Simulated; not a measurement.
# Run report: P, band-structure calculation

System: P (R-3m, 3 atoms in the cell).
Method: DFT PBE, scalar-relativistic, plane waves, PAW, no spin polarisation.

The structure was made by a generator, so it may or may not be a known phase. Figures and captions count atoms from 1; the log counts them from 0 in places.

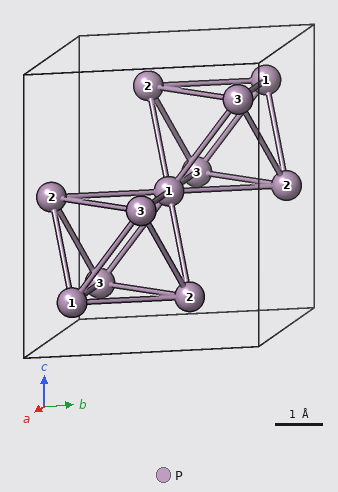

**Figure 1.** The input geometry (ball-and-stick view of the cell 3 times as large as that of the calculation, set on its symmetry axes, seen slightly off an axis; atoms are numbered from 1 in the order of the input). An atom can appear more than once, as a periodic image. Near neighbours in the periodic cell (some may lie outside the picture): P has 8 P at 2.54 to 2.62 Å.

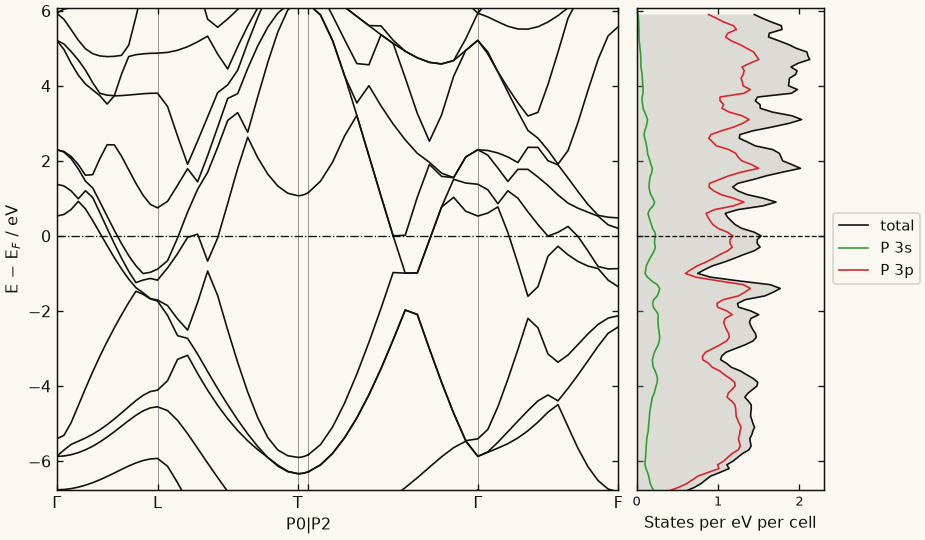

**Figure 2.** Band structure along Γ–L–T–P0|P2–Γ–F and density of states (projected on Löwdin-orthogonalised atomic shells), with energies from the Fermi level. Bands cross the Fermi level: a metal at this level of theory.

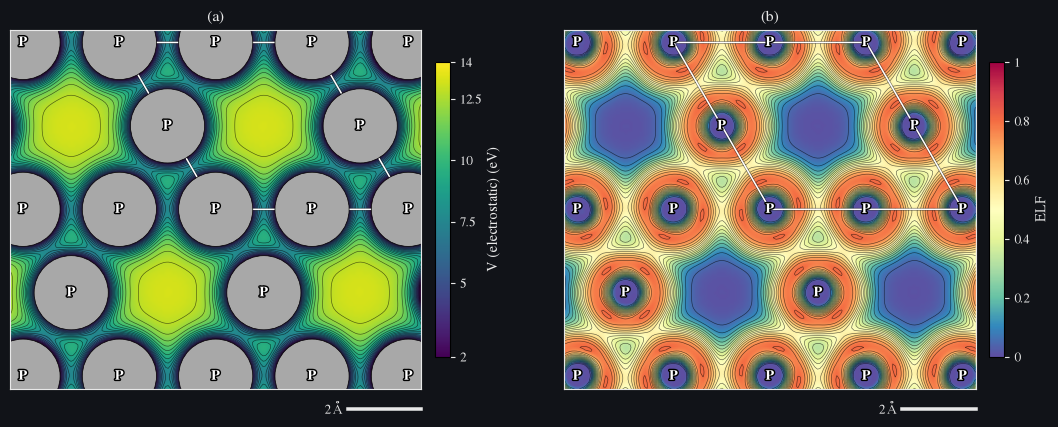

**Figure 3.** (a) electrostatic potential (local pseudopotential plus Hartree) felt by an electron; (b) ELF on the (001) plane of the conventional cell. Grey discs, where drawn, cover atomic cores. P–P (2.62 Å): the ELF peaks at about 0.80 between the atoms. Outside the cores the potential energy rises away from the atoms and is highest about 2.5 Å from the nearest atoms; outside the discs it spans about 10 eV, and its zero is arbitrary. The fields are those of the smooth PAW valence density.

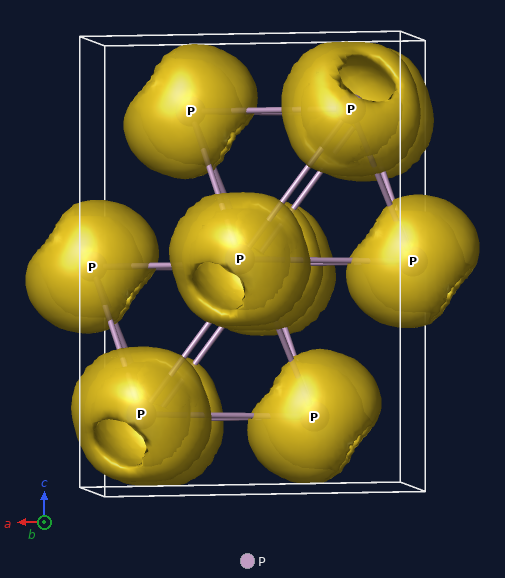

**Figure 4.** Isosurface of the ELF at 0.75 (yellow), seen at an oblique angle. Only the valence region is drawn (cores and ρ < 0.01 e/Å³ removed). Sticks mark near contacts. The outline is the cell set on symmetry axes. Values along some short contacts: P–P (2.54 Å): the ELF peaks at about 0.80 between the atoms (a covalent bond). P–P (2.62 Å): the ELF peaks at about 0.80 between the atoms.

The input and output of the run follow.

**Input file**
```yaml
crystal:
  lattice:
    - [2.6208744514, 1.51316257, 2.0433863838]
    - [-2.6208744514, 1.51316257, 2.0433863838]
    - [0.0, -3.02632514, 2.0433863838]
  atoms:
    - { symbol: P, position: [0.0, 0.5, 0.0] }
    - { symbol: P, position: [0.0, 0.0, 0.5] }
    - { symbol: P, position: [0.5, 0.0, 0.0] }
basis:
  ecutwfc: 420
kpoints:
  mp_grid: { grid: [12, 12, 12] }
  band_path:
    path:
      - [[0.0, 0.0, 0.0], [0.5, 0.0, 0.0], [0.5, -0.5, 0.5], [0.47060016, -0.52939984, 0.47060016]]
      - [[0.47060016, 0.47060016, 0.47060016], [0.0, 0.0, 0.0], [0.5, -0.5, 0.0]]
    npoints: 14
hamiltonian:
  xc: pbe
scf:
  occupations: { method: gaussian, width: 0.1 }
  n_extra_bands: 7
output:
  forces: true
  stress: true
  eigenvalues: true
  populations: true
  dos: { projected: true, de: 0.02, nscf_kmesh: { grid: [15, 15, 15] } }
  bader: true
  write_density: true
  write_potential: true
  elf: true
  volumetric_format: npy
```

Command:
```bash
dft run input.yaml --threads 1 --pin off --max-ram 2560MiB --backend cpu --events-out ev --progress --plain --runs-dir out
```

**Output**
```
scf.n_extra_bands = 7 over 8 filled bands (N_el = 15.0): the run solves 15 bands
Engine: dft, x86_64-unknown-linux-gnu
Pseudopotentials: kind: paw
Pseudopotential: P, paw, valence charge 5, recommended cutoff 420 eV (normal), P.paw
Functional definition: PBE
  parameter kappa = 0.804
  parameter beta = 0.06672455060314922
  exchange = pbe_x(kappa = kappa, mu = beta*pi^2/3)
  correlation = pbe_c(beta = beta)
Crystal: 3 atoms, lattice volume = 48.622 Å³
Basis set: ecut = 420 eV, 943 PW (Γ), exchange–correlation on 50×50×50 points (8 copies of the dense FFT grid, shifted against one another)
Bands: 15, of which v1, the nominal top of the filled ones, is band 8 counted from 1 (7 counted from 0)
Symmetry: 12 space group operations
Space group: R-3m (ITA 166), of the structure as read, at distance tolerance 3.6e-5 Å
k-points: 189 of 1728
Non-local potential: P, projectors of the file, l = 0: 2, l = 1: 2, l = 2: 2
PAW form: soft (Blöchl's): semilocal exchange-correlation on the pseudo side does not see the compensation charge
PAW one-centre angular grid: P, 110 points (default); XC on 64 Gauss nodes
Initial density: superposition of atomic densities (neutral atoms: chi_scale 0, normalization atom), corrected by the library's trained network
Initial wavefunctions: pseudopotential atomic-orbital guess
Functional: x = pbe(κ = 0.804, μ = 0.2195149727645171), c = pbe(β = 0.06672455060314922)
SCF iter   1: F=—  HF=-2265.402613 eV  |F-HF|=—  |Δ(HF+E_count)|=         —  Δρ=1.46e-3  dr2=4.32e-4  ethr=1.77e-3  ⟨swp⟩=7.0  Hψ=19927  notcnv=0  defer=6
preconditioner: auto → none  [metal: Δε(μ)=0.002 eV  Ē_g=11.505 eV  σ=0.100 eV  W_gap=0.01  n_scr=6 (ndim 8)  ℏωp=20.6 eV  f_vac=0.003  D(μ)=1.13/eV (n_scr^D=6)  sad-step TF]
SCF iter   2: F=—  HF=-2265.403986 eV  |F-HF|=—  |Δ(HF+E_count)|=   1.37e-3  Δρ=9.05e-4  dr2=2.16e-4  ethr=2.88e-6  ⟨swp⟩=2.5  Hψ=6015  notcnv=0  defer=15
SCF iter   3: F=—  HF=-2265.404894 eV  |F-HF|=—  |Δ(HF+E_count)|=   9.08e-4  Δρ=2.72e-4  dr2=4.98e-5  ethr=1.44e-6  ⟨swp⟩=2.0  Hψ=4221  notcnv=0  defer=15
SCF iter   4: F=—  HF=-2265.404877 eV  |F-HF|=—  |Δ(HF+E_count)|=   1.75e-5  Δρ=1.04e-4  dr2=4.96e-6  ethr=3.32e-7  ⟨swp⟩=2.0  Hψ=3771  notcnv=0  defer=15
iter 5 did not close the SCF: its close was put off for the readings that it lacked (scf_convergence_deferred on its scf_iter line)
SCF iter   5: F=-2265.404878 eV  HF=-2265.404878 eV  |F-HF|=2.27e-7  |Δ(HF+E_count)|=   1.54e-6  Δρ=1.37e-5  dr2=8.89e-8  ethr=3.30e-8  ⟨swp⟩=2.0  Hψ=3783  notcnv=0  defer=16
SCF iter   6: F=-2265.404878 eV  HF=-2265.404878 eV  |F-HF|=1.21e-8  |Δ(HF+E_count)|=   2.86e-7  Δρ=7.93e-6  dr2=3.30e-8  ethr=5.92e-10  ⟨swp⟩=11.7  Hψ=20661  notcnv=0
SCF 1 converged in 6 iterations: F = -2265.404878 eV  dr2 = 3.30e-8
  greatest PAW one-centre occupation: 0.830 electrons in one spin orbital (limit 2), on the P atom at site 2 (counted from 0), in its partial waves of l = 0
NSCF: frozen V_eff on 72 k-points
NSCF: frozen V_eff on 344 k-points
SCF converged after 6 iterations
Free energy (F): -2265.404878 eV
Harris-Foulkes:  -2265.404878 eV  (|F-HF|=1.21e-8)
Internal energy: -2265.399227 eV  (E = F + TS)
E sigma→0 (E₀):  -2265.402053 eV
Entropy (-TS):   -0.005651 eV (-1.884 meV/atom)
Fermi energy:    9.598144 eV
--- Per-component energies (eV) ---
  E_band       = 45.428600
  E_kinetic    = 209.439226
  E_local      = -123.320962  (includes V_loc(G=0)·N_el)
  E_nonlocal   = 100.590235
  E_hartree    = 31.506930
  E_xc         = -183.969410
  E_vxc        = -181.975380  (∫ρ·V_xc dr)
  E_paw        = -1707.614400  (= ΣΔE_a)
  E_vpaw       = -22.318238  (= ΣTr[D̂ρ^β])
  E_aug_tail   = 0.000011  (compensation charges beyond the density's cutoff)
  E_ewald      = -592.030857
  E_smearing   = -0.005651  (= −TS)
  E_closure    = -0.000000  (closes the sum)
  Σ components = -2265.404878   (vs F -2265.404878, Δ=0.00e0)
--- Forces (eV/Å), atoms counted from 1 ---
  atom   1  P     -0.00000000     0.00000000    -0.00000000
  atom   2  P      0.00000000    -0.00000000     0.00000000
  atom   3  P     -0.00000000     0.00000000    -0.00000000
  max |Σ_I F_I| component: 1.31e-30 eV/Å
--- Stress (GPa, compression-positive) ---
       -0.001206       0.000000       0.000000
        0.000000      -0.001206      -0.000000
        0.000000      -0.000000       0.040514
  P = ⅓ Tr σ = 0.0127 GPa (0.127 kbar)
--- Band table (eV; the first three rows and the last of 189) ---
  k-point 0: bands = ["-6.5092", "2.8320", "2.8320", "3.7223", "3.7223", "4.1898", "10.1258", "10.9738", "11.8940", "11.8940", "14.8078", "14.8078", "15.5343", "15.5343", "15.6691"]
  k-point 1: bands = ["-6.4428", "1.9207", "2.8749", "3.7827", "4.0711", "4.7669", "10.3635", "10.7351", "11.5737", "11.6494", "14.0847", "14.4372", "14.9991", "15.6922", "16.5473"]
  k-point 2: bands = ["-6.2458", "0.6798", "2.9989", "3.9595", "4.2776", "5.8331", "10.1127", "10.7450", "10.9925", "11.1029", "13.5315", "13.7966", "14.4869", "15.8598", "17.9999"]
  k-point 188: bands = ["-0.9074", "-0.9074", "-0.1299", "0.3975", "3.2618", "3.2618", "3.6960", "10.6690", "15.8379", "15.8379", "16.7160", "16.9554", "16.9554", "20.6407", "20.9607"]
--- Löwdin populations: 3 sites ---
  site symbol       q [e]
     0      P      4.8981
     1      P      4.8981
     2      P      4.8981
  spilling = 0.020387 (of n_electrons = 15.000000)
--- Bader charges: 3 sites ---
  site symbol  charge [e]  shift [e]
     0      P      0.0000     0.0000
     1      P      0.0000     0.0000
     2      P      0.0000     0.0000
  estimated error of the sums over rays = 8.5e-5 e
```

**File bader_charges.tsv**
```
# site	symbol	x_ang	y_ang	z_ang	partial_charge_e	electrons	volume_ang3	relative_density_drop	shared_charge_e	partial_wave_shift_e
# quadrature_error_electrons = 8.5e-5
0	P	-1.3104	0.7566	1.0217	0.00000	15.00000	16.21	-	0.00000	0.00000
1	P	0.0000	-1.5132	1.0217	0.00000	15.00000	16.21	-	0.00000	0.00000
2	P	1.3104	0.7566	1.0217	0.00000	15.00000	16.21	-	0.00000	0.00000
```

**Summary**

```csv
quantity,value
outcome,converged
space group (tolerance 0.01 Å),R-3m (166)
electrons treated,15
free energy,−2265.4049 eV
Fermi energy,9.598 eV
gap on the k-point mesh,none (metallic)
pressure,0.01 GPa
largest force (length of the vector),under 0.001 eV/Å
hardware,"1 thread of Intel Xeon @ 2.70GHz, 189 GiB of memory available, shared host"
wall time,33 s
peak memory,0.43 GiB
```
